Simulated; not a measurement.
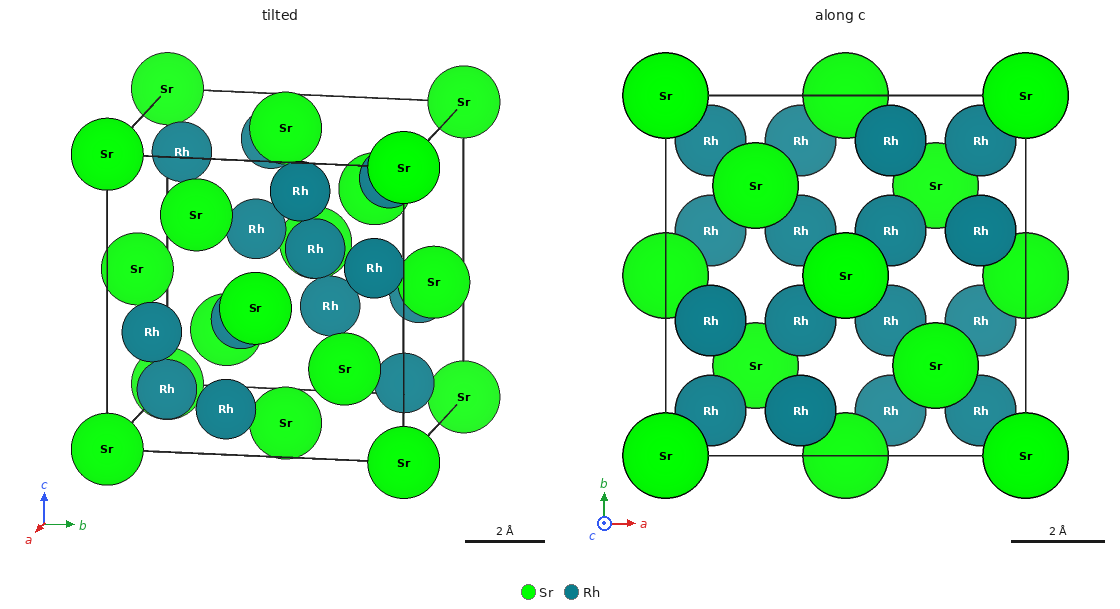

Spheres-only representation of a periodic structure, projected slightly off an axis and along the c axis. The frame is the conventional unit cell; atoms at its boundary are shown with their periodic copies.

SrRh2, cubic Laves phase (C15, MgCu₂ type), space group Fd-3m (No. 227), a = 7.752 Å, b = 7.752 Å, c = 7.752 Å, α = 90.00°, β = 90.00°, γ = 90.00°. The model was built from a structure type known for this compound. Earlier steps of the study, as a rule a relaxation of our own, may have changed the cell and positions, so they can lie some per cent off the listed ones. The program was used for an electronic-structure calculation on it.

This one geometry was computed with an electronic-structure code (DFT, plane waves, PAW) at six levels of theory: PBE, HSE06, PBEsol, r2SCAN, LDA and PBE with spin-orbit coupling.

Q: Which level gives the highest pressure at this volume, and what does that say about its equilibrium volume?

A: Highest: PBE (0.0 GPa) and PBE with spin-orbit coupling (0.1 GPa), which points to the largest equilibrium volume. Lowest, with the smallest volume: LDA (-9.2 GPa). Levels within 0.5 GPa of each other can't be told apart.

Q: How does the band gap change with the level of theory?

A: All levels give a metal.

Q: Collect the results in a table.

A:
| level | cutoff (eV) | k-mesh of the run's cell | gap (eV) | pressure (GPa) |
| --- | --- | --- | --- | --- |
| PBE | 420 | 6×6×6 | metal | 0.0 |
| HSE06 | 420 | 6×6×6 | metal | -3.4 |
| PBEsol | 420 | 6×6×6 | metal | -5.6 |
| r2SCAN | 500 | 6×6×6 | metal | -2.7 |
| LDA | 420 | 6×6×6 | metal | -9.2 |
| PBE with spin-orbit coupling | 420 | 6×6×6 | metal | 0.1 |

Gaps are taken on the k-mesh, the band path or extra points of each run.

Wall times with 6 atoms in the input: PBEsol single point, 1.3 s; LDA single point, 1.4 s; r2SCAN single point, 2.3 s; PBE single point with spin-orbit coupling, 8.9 s; PBE single point, 11 s; HSE06 single point, 50 s. They ran on 4 threads of Intel Xeon 6975P-C (Granite Rapids). Launch command: `dft run input.yaml --threads 4 --pin off --max-ram 7168MiB --backend cpu --events-out ev --progress --plain --runs-dir out`. This isn't a like-for-like benchmark. The hosts were shared with other jobs. The program was a development build.
